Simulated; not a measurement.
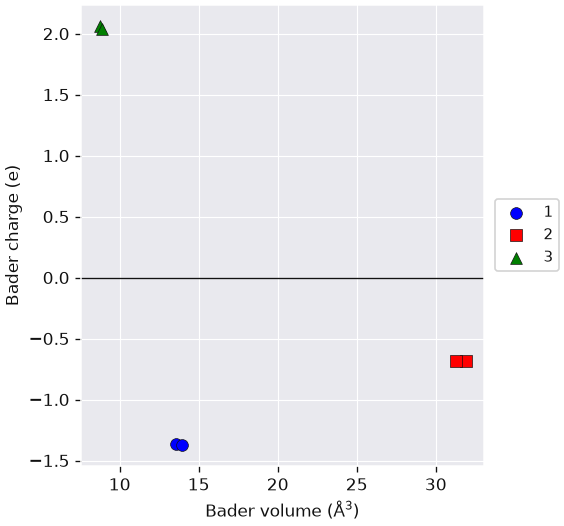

Bader charges of the atoms (positive: electrons lost), against the volumes of their basins.

The material is TiClO, space group P1, 6 atoms in the cell, a distorted cell.

Method: DFT with PBE, PAW plane waves, Ueff = 6.46 eV on Ti d, spin-polarised, 5×5×2 k mesh, 420 eV cutoff.

**Which number is which element?**

1 is O; 2 is Cl; 3 is Ti. The Bader charges are Ti +2.05 e, Cl −0.68 e and O −1.37 e.

The atoms aren't at rest in this cell (largest force 3.8 eV/Å), so the relaxed material can differ. The cell is at 10 GPa in this functional.

The run behind this (6 atoms in its input) took 95 s of wall time on one thread (processor not recorded). The program was a development build.
